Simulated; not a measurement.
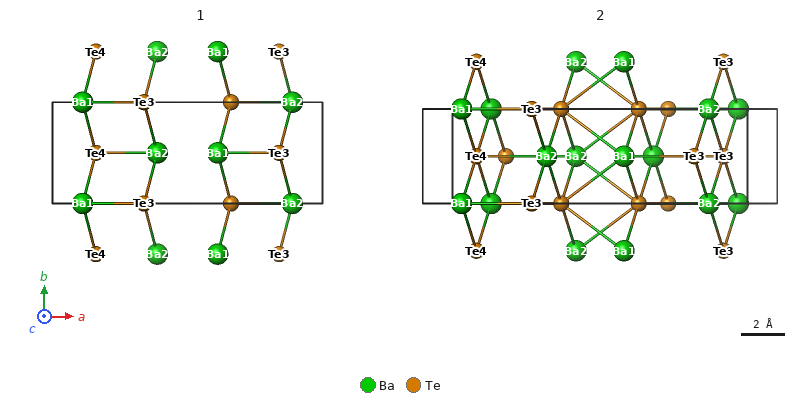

Two geometries of crystalline BaTe (built on the InSe-12 type type), drawn at one scale. One is the start of a relaxation, the other its converged end. A ball-and-stick model of the conventional cell (2 times the calculation's cell), seen along the c axis. Lengths and directions refer to the drawn axes.

The calculation used DFT, PBEsol, plane waves, PAW. (plane-wave cutoff 420 eV; k-point mesh 6 × 6 × 4; occupations fermi dirac; smearing width 0.03 eV; no spin polarisation; cell and atoms relaxed; force threshold 0.01 eV/Å; at most 120 steps)

Which geometry has the lower energy?

Structure 2 is the relaxed one. The largest moves relative to the cell, 0.76 Å, are those of Te3 and Te4. Te4 goes in a general direction near [−1 0 −3]. By element the largest moves are Te 0.76 Å, Ba 0.14 Å. The volume changes by −13.1 %, with a 13.514 → 16.827 Å (+24.5 %), b 4.766 → 4.448 Å (−6.7 %), c 5.883 → 5.381 Å (−8.5 %), β 109.9° → 129.8°. Among the contacts that change: Ba1–Te4 4.685 → 3.491 Å, Ba1–Te3 4.847 → 3.778 Å, Ba1–Ba2 3.250 → 4.069 Å, Ba1–Te4 (another image) 3.109 → 3.491 Å. New bonds form: Ba1–Te3 (4.85 → 3.78 Å), Ba1–Te4 (4.69 → 3.49 Å), Ba2–Te3 (4.69 → 3.49 Å), Ba2–Te4 (4.85 → 3.78 Å). Bond angles that change, for instance: Te3–Ba2–Te3 100.0° → 79.2°, Ba2–Te3–Ba2 100.0° → 79.2°, Ba1–Te3–Ba2 87.4° → 90.0°. The space group (tolerance 0.01 Å) goes from C2/m (No. 12) to Cmcm (No. 63). Over 11 accepted moves (13 points after the start) the energy falls by 838 meV per atom. Largest force component: 0.99 eV/Å at the start, 0.0028 eV/Å at the end. The pressure goes from 3.76 to −0.02 GPa. At 2 points the geometry stayed and the basis and grid were re-selected for the new cell (energy shift of 8.2 meV per atom at most each time).

The PBEsol relaxation behind this (4 atoms in its input) took 67 s of wall time on 2 threads of AMD EPYC 7R13 (Zen 3), with a peak memory of 0.81 GiB. The command was `dft run input.yaml --threads 2 --pin off --max-ram 20275MiB --backend cpu --events-out ev --progress --plain --runs-dir out`. The host was shared, and the program was a development build.
